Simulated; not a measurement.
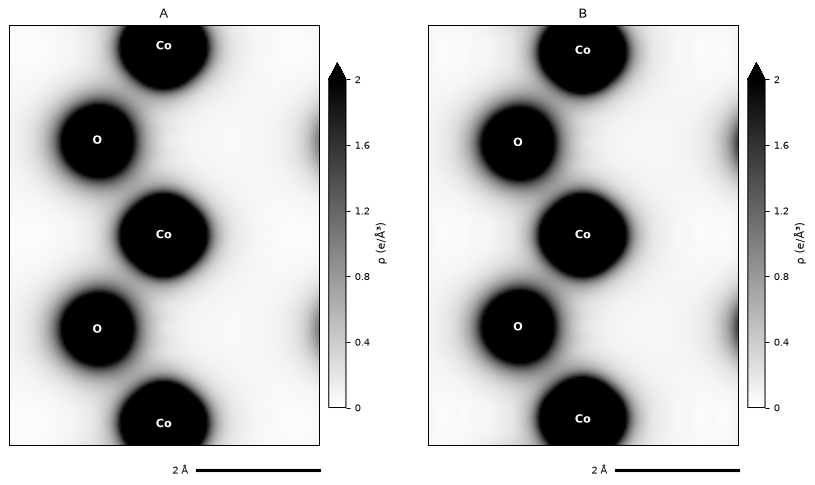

CoO. The valence charge density (pseudo) of two cells that differ in size, on the (100) plane of each (indices in the axes of the calculation cell), at one length scale and on one colour scale: A has 10.7 Å³ an atom and B 10.0.

Level of theory: DFT PBE+U, scalar-relativistic, plane waves, PAW.

Core electrons are frozen (PAW), and the valence fields are smoothed inside the atomic spheres.

The larger cell:

```cif
data_structure
_symmetry_space_group_name_H-M 'P 1'
_symmetry_Int_Tables_number 1
_cell_length_a 3.1191
_cell_length_b 4.4111
_cell_length_c 3.1191
_cell_angle_alpha 90.000
_cell_angle_beta 90.000
_cell_angle_gamma 90.000
_cell_volume 42.91
loop_
_atom_site_label
_atom_site_type_symbol
_atom_site_fract_x
_atom_site_fract_y
_atom_site_fract_z
_atom_site_occupancy
Co1 Co 0.00000 0.00000 0.00000 1
O1 O 0.50000 0.25000 0.00000 1
Co2 Co 0.50000 0.50000 0.50000 1
O2 O 0.00000 0.75000 0.50000 1
```

The smaller cell: a = 3.045 Å, b = 4.306 Å, c = 3.045 Å, α = 90.00°, β = 90.00°, γ = 90.00°.

> What does the compression do to the bonding and the properties?

From the larger cell to the smaller, the shortest Co–O contact goes from 1.91 to 1.86 Å, and the density at its midpoint from 0.71 to 0.8 e/Å³; the pressure goes from 22 to 40 GPa.

Of two timed runs behind this (PBE+U single point; inputs of 4 atoms), the shorter took 33 s of wall time and the longer 92 s, on one thread of Intel Xeon at 2.7 GHz. Launch command: `dft run input.yaml --threads 1 --pin off --max-ram 2560MiB --backend cpu --events-out ev --progress --plain --runs-dir out`. The hosts were shared, so the times are rough. The program was a development build.
